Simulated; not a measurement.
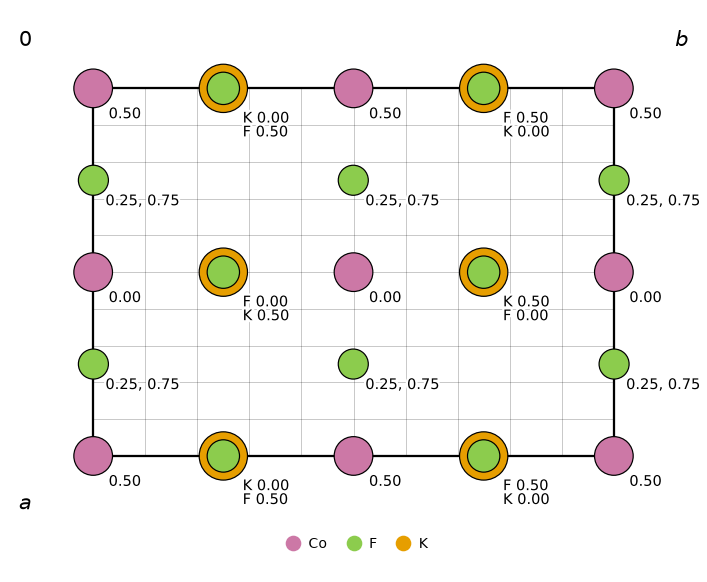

Plan of a unit cell projected along c (a down the page, b across); the numbers are heights as fractions of c, and atoms on the cell's edges are repeated. The grid marks tenths of a and b. Source: coordinates from a relaxation with the program, DFT, PAW plane waves, pbe; the starting structure was generated, so it need not be a known form of this composition. Symmetry computed with spglib at a tolerance of 0.002 Å; standard conventional cell.

a = 5.812 Å, b = 8.233 Å, c = 5.818 Å, α = 90.00°, β = 90.00°, γ = 90.00°.

Question: What does the cell contain?

Answer: 4 Co, 12 F, 4 K: KCoF3, Z = 4.

Question: Give the fractional coordinates of all atoms, to two places.

Answer:
| atom | x | y | z |
| --- | --- | --- | --- |
| Co | 0.00 | 0.50 | 0.50 |
| Co | 0.50 | 0.50 | 0.00 |
| F | 0.50 | 0.75 | 0.00 |
| F | 0.00 | 0.75 | 0.50 |
| F | 0.25 | 0.00 | 0.25 |
| F | 0.25 | 0.50 | 0.25 |
| F | 0.75 | 0.50 | 0.25 |
| F | 0.75 | 0.00 | 0.25 |
| K | 0.00 | 0.75 | 0.00 |
| K | 0.50 | 0.75 | 0.50 |
| Co | 0.50 | 0.00 | 0.00 |
| Co | 0.00 | 0.00 | 0.50 |
| F | 0.00 | 0.25 | 0.50 |
| F | 0.50 | 0.25 | 0.00 |
| F | 0.75 | 0.50 | 0.75 |
| F | 0.75 | 0.00 | 0.75 |
| F | 0.25 | 0.00 | 0.75 |
| F | 0.25 | 0.50 | 0.75 |
| K | 0.50 | 0.25 | 0.50 |
| K | 0.00 | 0.25 | 0.00 |

The run behind this (10 atoms in its input) took 12 min of wall time on 2 threads of Arm Neoverse V1. The command was `dft run input.yaml --threads 2 --pin off --max-ram 4096MiB --backend cpu --events-out ev --progress --plain --runs-dir out`. The host was shared with other jobs. The program was a development build.
